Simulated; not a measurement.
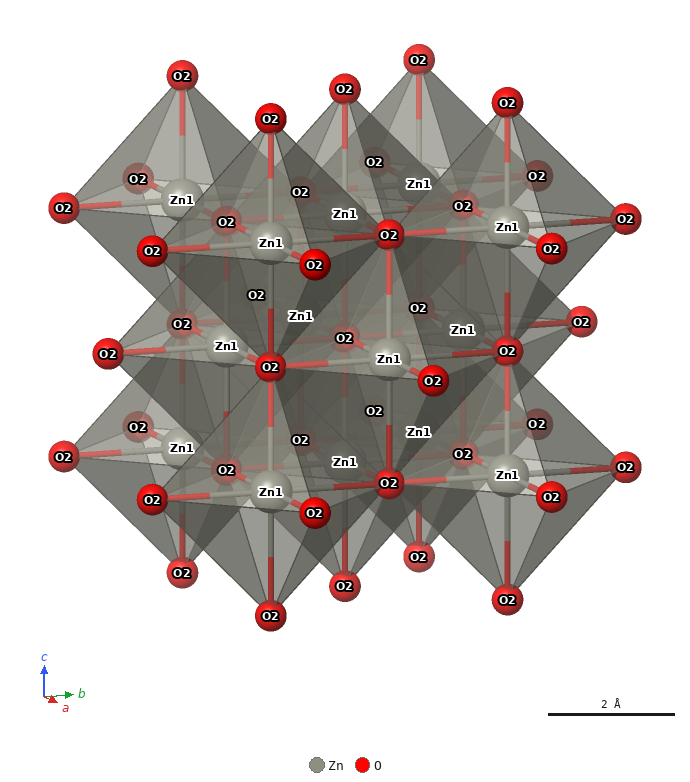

Fig. 1: The structure (polyhedral view of the cell 4 times as large as that of the calculation, set on its symmetry axes, seen slightly off an axis; polyhedra are completed across the faces of the cell; atoms are numbered from 1 in the order of the input).

## What a change does: band-structure calculation on ZnO

System: ZnO (Fm-3m, 2 atoms in the cell).
Method of run 1: DFT, PBE, plane waves, PAW, no spin polarisation.

The structure was built on a prototype by a generator. The geometry comes from this level: r2SCAN (a point of a series of strains). Text and figures count atoms from 1; the logs count them from 0 in places.

**Input file, run 1**
```yaml
crystal:
  lattice:
    - [0.0, 2.0104384674, 2.0104384674]
    - [2.0104384674, 0.0, 2.0104384674]
    - [2.0104384674, 2.0104384674, 0.0]
  atoms:
    - { symbol: Zn, position: [0.0, 0.0, 0.0] }
    - { symbol: O, position: [0.5, 0.5, 0.5] }
kpoints:
  mp_grid: { grid: [10, 10, 10] }
  band_path:
    path:
      - [0.0, 0.0, 0.0]
      - [0.5, 0.0, 0.5]
      - [0.625, 0.25, 0.625]
      - [0.375, 0.375, 0.75]
      - [0.5, 0.5, 0.5]
      - [0.5, 0.25, 0.75]
    npoints: 1
hamiltonian:
  xc: pbe
scf:
  occupations: { method: fermi_dirac, width: 0.02 }
  n_extra_bands: 4
output:
  forces: true
  stress: true
  eigenvalues: true
```

Hardware: 4 threads of an Arm (aarch64) CPU, shared host.

**Output, shortened to warnings, some set-up lines, iterations and results (run 1)**
```
Basis set: ecut = 420 eV, 331 PW (Γ), exchange–correlation on 40×40×40 points (8 copies of the dense FFT grid, shifted against one another)
Symmetry: 48 space group operations
k-points: 47 of 1000
Initial density: superposition of atomic densities (neutral atoms: chi_scale 0, normalization atom), corrected by the library's trained network
[...]
SCF iter   1: F=—  HF=-3885.916346 eV  |F-HF|=—  |Δ(HF+E_count)|=         —  Δρ=2.41e-3  dr2=3.88e-4  ethr=1.77e-3  ⟨swp⟩=5.1  Hψ=3296  notcnv=0
SCF iter   2: F=—  HF=-3885.916800 eV  |F-HF|=—  |Δ(HF+E_count)|=   4.54e-4  Δρ=4.57e-4  dr2=6.11e-6  ethr=2.16e-6  ⟨swp⟩=2.0  Hψ=1512  notcnv=0
SCF iter   3: F=—  HF=-3885.916834 eV  |F-HF|=—  |Δ(HF+E_count)|=   3.34e-5  Δρ=4.58e-4  dr2=1.32e-5  ethr=3.39e-8  ⟨swp⟩=2.1  Hψ=1036  notcnv=0
SCF iter   4: F=—  HF=-3885.916861 eV  |F-HF|=—  |Δ(HF+E_count)|=   2.73e-5  Δρ=1.83e-4  dr2=1.67e-6  ethr=3.39e-8  ⟨swp⟩=2.1  Hψ=1006  notcnv=0
SCF iter   5: F=-3885.916864 eV  HF=-3885.916864 eV  |F-HF|=1.61e-7  |Δ(HF+E_count)|=   3.30e-6  Δρ=4.54e-5  dr2=9.83e-8  ethr=9.27e-9  ⟨swp⟩=2.0  Hψ=975  notcnv=0
SCF iter   6: F=-3885.916864 eV  HF=-3885.916864 eV  |F-HF|=2.60e-9  |Δ(HF+E_count)|=   1.83e-7  Δρ=6.34e-6  dr2=2.58e-9  ethr=5.46e-10  ⟨swp⟩=2.1  Hψ=2330  notcnv=0
SCF 1 converged in 6 iterations: F = -3885.916864 eV  dr2 = 2.58e-9
NSCF: frozen V_eff on 6 k-points
SCF converged after 6 iterations
Free energy (F): -3885.916864 eV
Harris-Foulkes:  -3885.916864 eV  (|F-HF|=2.60e-9)
Internal energy: -3885.916864 eV  (E = F + TS)
E sigma→0 (E₀):  -3885.916864 eV
Fermi energy:    14.705348 eV
--- Per-component energies (eV) ---
  E_band       = 133.912435
  E_kinetic    = 313.656903
  E_local      = -1554.934270  (includes V_loc(G=0)·N_el)
  E_nonlocal   = 671.753197
  E_hartree    = 648.000898
  E_xc         = -212.470781
  E_vxc        = -148.461169  (∫ρ·V_xc dr)
  E_paw        = -1993.193478  (= ΣΔE_a)
  E_vpaw       = -444.103872  (= ΣTr[D̂ρ^β])
  E_aug_tail   = 0.001986  (compensation charges beyond the density's cutoff)
  E_ewald      = -1758.731320
  E_smearing   = -0.000000  (= −TS)
  E_closure    = 0.000000  (closes the sum)
  Σ components = -3885.916864   (vs F -3885.916864, Δ=0.00e0)
--- Forces (eV/Å), atoms counted from 1 ---
  atom   1  Zn    -0.00000000     0.00000000     0.00000000
  atom   2  O      0.00000000    -0.00000000    -0.00000000
  max |Σ_I F_I| component: 1.91e-29 eV/Å
--- Stress (GPa, compression-positive) ---
       60.661768       0.000000       0.000000
        0.000000      60.661768      -0.000000
        0.000000      -0.000000      60.661768
  P = ⅓ Tr σ = 60.6618 GPa (606.618 kbar)
```

The input of run 2 differs as follows (lines with − go, lines with + come):
```diff
-  xc: pbe
+  xc: r2scan
-  occupations: { method: fermi_dirac, width: 0.02 }
+  occupations: { method: fixed }
```

Predict how the results change.

The total energies belong to different methods, so their difference says nothing on which is more stable or more accurate. The gap on the mesh goes from 1.89 to 2.55 eV. The pressure goes from 60.66 to 51.13 GPa. The functional changes from PBE to r2SCAN. The SCF takes 7 iterations against 6. The default cutoff goes from 420 to 500 eV with the change. The plane waves at Γ go from 331 to 411.

**Output, shortened to warnings, some set-up lines, iterations and results (run 2)**
```
Basis set: ecut = 500 eV, 411 PW (Γ), exchange–correlation on 96×96×96 points (64 copies of the dense FFT grid, shifted against one another)
Symmetry: 48 space group operations
k-points: 47 of 1000
Initial density: superposition of atomic densities (neutral atoms: chi_scale 0, normalization atom), corrected by the library's trained network
[...]
SCF iter   1: F=—  HF=-3894.258060 eV  |F-HF|=—  |Δ(HF+E_count)|=         —  Δρ=2.62e-2  dr2=5.10e-2  dr2_τ=7.90e-2  ethr=1.77e-3  ⟨swp⟩=5.0  Hψ=3191  notcnv=0  defer=87
SCF iter   2: F=—  HF=-3894.291103 eV  |F-HF|=—  |Δ(HF+E_count)|=   3.30e-2  Δρ=5.49e-3  dr2=4.63e-3  dr2_τ=4.37e-4  ethr=2.83e-4  ⟨swp⟩=2.3  Hψ=1445  notcnv=0  defer=89
SCF iter   3: F=—  HF=-3894.289181 eV  |F-HF|=—  |Δ(HF+E_count)|=   1.92e-3  Δρ=5.75e-3  dr2=1.95e-3  dr2_τ=1.88e-4  ethr=2.57e-5  ⟨swp⟩=2.7  Hψ=1119  notcnv=0  defer=93
SCF iter   4: F=—  HF=-3894.289221 eV  |F-HF|=—  |Δ(HF+E_count)|=   3.96e-5  Δρ=2.43e-3  dr2=5.75e-4  dr2_τ=4.55e-5  ethr=1.08e-5  ⟨swp⟩=2.5  Hψ=1001  notcnv=0  defer=94
SCF iter   5: F=—  HF=-3894.289122 eV  |F-HF|=—  |Δ(HF+E_count)|=   9.88e-5  Δρ=2.95e-4  dr2=5.75e-6  dr2_τ=8.29e-7  ethr=3.19e-6  ⟨swp⟩=2.7  Hψ=1108  notcnv=0  defer=87
SCF iter   6: F=—  HF=-3894.289121 eV  |F-HF|=—  |Δ(HF+E_count)|=   5.73e-7  Δρ=6.05e-5  dr2=2.71e-7  dr2_τ=1.16e-8  ethr=3.19e-8  ⟨swp⟩=2.3  Hψ=992  notcnv=0  defer=1
SCF iter   7: F=-3894.289121 eV  HF=-3894.289121 eV  |F-HF|=3.80e-10  |Δ(HF+E_count)|=   2.41e-8  Δρ=3.76e-6  dr2=8.71e-10  dr2_τ=7.12e-11  ethr=5.56e-10  ⟨swp⟩=6.1  Hψ=2952  …
SCF 1 converged in 7 iterations: F = -3894.289121 eV  dr2 = 8.71e-10
NSCF: frozen V_eff on 6 k-points
SCF converged after 7 iterations
Free energy (F): -3894.289121 eV
Harris-Foulkes:  -3894.289121 eV  (|F-HF|=3.80e-10)
Internal energy: -3894.289121 eV  (E = F + TS)
E sigma→0 (E₀):  -3894.289121 eV
Fermi energy:    13.351680 eV
--- Per-component energies (eV) ---
  E_band       = 124.082165
  E_kinetic    = 314.079566
  E_local      = -1562.488961  (includes V_loc(G=0)·N_el)
  E_nonlocal   = 675.641774
  E_hartree    = 654.227340
  E_xc         = -198.947295
  E_vxc        = -161.082102  (∫ρ·V_xc dr)
  E_paw        = -2017.856673  (= ΣΔE_a)
  E_vpaw       = -459.934493  (= ΣTr[D̂ρ^β])
  E_aug_tail   = 0.001007  (compensation charges beyond the density's cutoff)
  E_vtau       = 9.411515  (kinetic-family band-sum trace: ∫τ·v_τ [+ j·A + Jᵃ·Aᵃ] dr)
  E_ewald      = -1758.731320
  E_core_change = -0.214560  (= ΣΔE_core)
  E_smearing   = -0.000000  (= −TS)
  E_closure    = -0.000000  (closes the sum)
  Σ components = -3894.289121   (vs F -3894.289121, Δ=0.00e0)
--- Forces (eV/Å), atoms counted from 1 ---
  atom   1  Zn    -0.00000000     0.00000000    -0.00000000
  atom   2  O      0.00000000    -0.00000000     0.00000000
  max |Σ_I F_I| component: 2.14e-29 eV/Å
--- Stress (GPa, compression-positive) ---
       51.127845       0.000000       0.000000
        0.000000      51.127845       0.000000
        0.000000       0.000000      51.127845
  P = ⅓ Tr σ = 51.1278 GPa (511.278 kbar)
```

**The two runs side by side**

| quantity | run 1 | run 2 |
| --- | --- | --- |
| outcome | converged | converged |
| free energy per atom (eV) | −1942.9584 | −1947.1446 |
| gap on the mesh (eV) | 1.89 | 2.55 |
| pressure (GPa) | 60.66 | 51.13 |
| largest force (eV/Å) | 0.000 | 0.000 |
| SCF iterations | 6 | 7 |
| irreducible k-points | 47 | 47 |
| plane waves at Γ | 331 | 411 |

For run 1: The cell is under a pressure of 61 GPa at this level, so it is not at its volume of zero pressure. For run 2: The cell is under a pressure of 51 GPa at this level, so it is not at its volume of zero pressure.

Wall time of the runs with 2 atoms in the input: PBE single point, 0.36 s; r2SCAN single point, 0.82 s. They ran on 4 threads (processor not recorded). Each time covers all that its run computed. The program was a development build.
